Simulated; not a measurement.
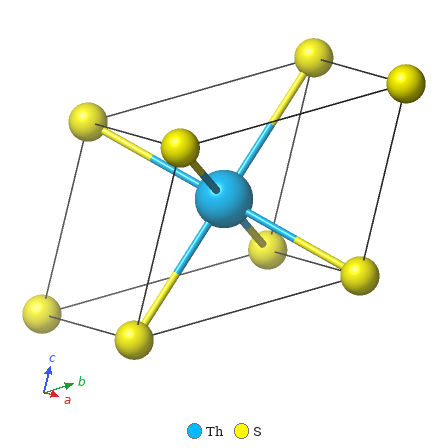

System: ThS, space group Fm-3m (No. 225) (cell built by us, not taken from a database). The picture shows the cell.

Starting cell:
```yaml
crystal:
  lattice:
    - [0.00000, 2.82682, 2.82682]
    - [2.82682, 0.00000, 2.82682]
    - [2.82682, 2.82682, 0.00000]
  atoms:
    - { symbol: Th, position: [0.50000, 0.50000, 0.50000] }
    - { symbol: S, position: [0.00000, 0.00000, 0.00000] }
```

Calculation: plane-wave density functional theory, PAW datasets, Methfessel-Paxton smearing 0.2 eV: electron-phonon coupling from a displaced supercell and closed forms of the transition temperature against the Coulomb pseudopotential; spin fluctuations left out. Level: PBEsol, no spin polarisation.

```tsv
setting	value
PAW set	soft_2
wave cutoff	420 eV
k mesh	10×10×10
supercell	(2, 2, 2)
fine mesh	20×20×20
```

The Tc by Allen–Dynes equals the Tc by McMillan.

Describe the result: the Tc by McMillan against Coulomb pseudopotential μ*. The Coulomb pseudopotential μ* takes the values 0.08, 0.10, 0.12, 0.13, 0.14, 0.16, 0.20.

The Tc by McMillan falls from 0.01 K at Coulomb pseudopotential μ* 0.08 to 0.00 K at 0.20. The electron-phonon coupling λ is 0.229. The logarithmic mean phonon energy is 11.5 meV. The density of states at the Fermi level, per spin, is 0.621 1/eV/cell.

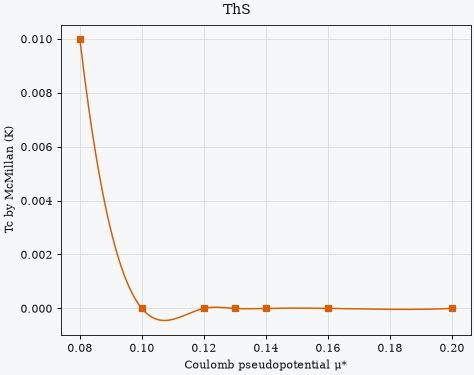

Caveats: no spin-orbit coupling, which matters for these elements; not converged in the fine mesh; small supercell, couplings not converged in it.

The PBEsol phonon run behind this took 47 s of wall time on 8 threads of AMD EPYC 7R43 (Zen 3), with a peak memory of 2 GiB. Launch command: `dft run input.yaml --threads 8 --pin off --max-ram 15360MiB --backend cpu --events-out ev --progress --plain --runs-dir out`. The host was shared, and the program was a development build.
